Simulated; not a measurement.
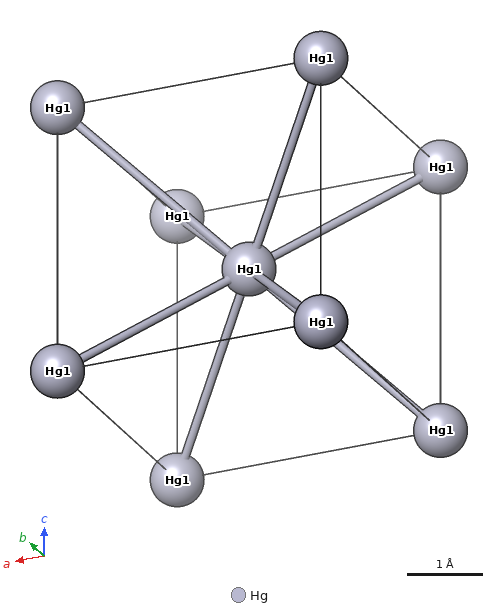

Reference structure: crystalline Hg (a generated structure, set up in Im-3m). Style: ball-and-stick. Shown: the conventional cell (2 times the calculation's cell), from a free direction. Lengths and directions refer to the drawn axes.

These are results of DFT, PBE, PAW with the program's default frozen-core files, scalar-relativistic, not measurements. Set-up: plane-wave cutoff 420 eV; k-point mesh 16 × 16 × 16; occupations fermi dirac; smearing width 0.05 eV; no spin polarisation.

Now this is done to it. The cell is strained by 0.0 % along c and −2.0 % across it (volume −4.0 %), the atoms keeping their fractional coordinates. No relaxation follows.

The input:
```yaml
crystal:
  lattice:
    - [-1.9069389105, 1.9069389105, 1.9458560311]
    - [1.9069389105, -1.9069389105, 1.9458560311]
    - [1.9069389105, 1.9069389105, -1.9458560311]
  atoms:
    - { symbol: Hg, position: [0.0, 0.0, 0.0] }
kpoints:
  mp_grid: { grid: [16, 16, 16] }
scf:
  occupations: { method: fermi_dirac, width: 0.05 }
hamiltonian:
  xc: pbe
  pseudopotentials: { kind: paw }
output:
  forces: true
  stress: true
  eigenvalues: true
  efg: { contact_densities: true }
```

Predict the response.

Answer. The energy changes by less than 1 meV per atom. The pressure goes from 0.0 to 0.3 GPa. The principal stresses (compression positive) are 0.5 GPa along c and 0.3 GPa across it. All forces vanish by symmetry. Near-neighbour distances before and after: Hg–Hg 3.892 → 3.814 Å, Hg–Hg 3.370 → 3.326 Å. The space group (tolerance 0.01 Å) goes from Im-3m (No. 229) to I4/mmm (No. 139).

The changed structure in the same view:

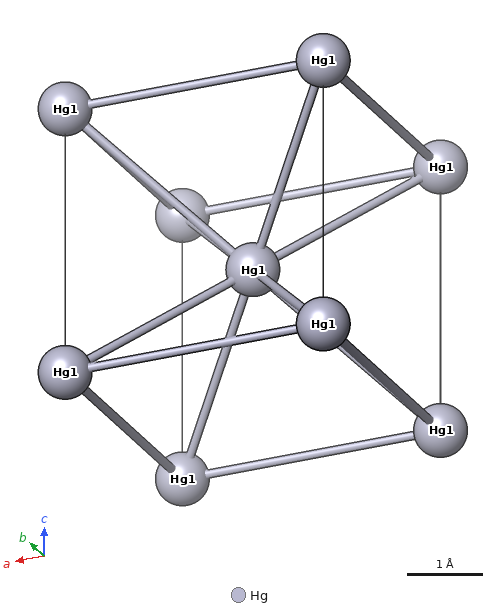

Cost: of two timed runs behind this, the shorter took 7.6 s of wall time and the longer 18 s, on one thread (processor not recorded). The program was a development build.
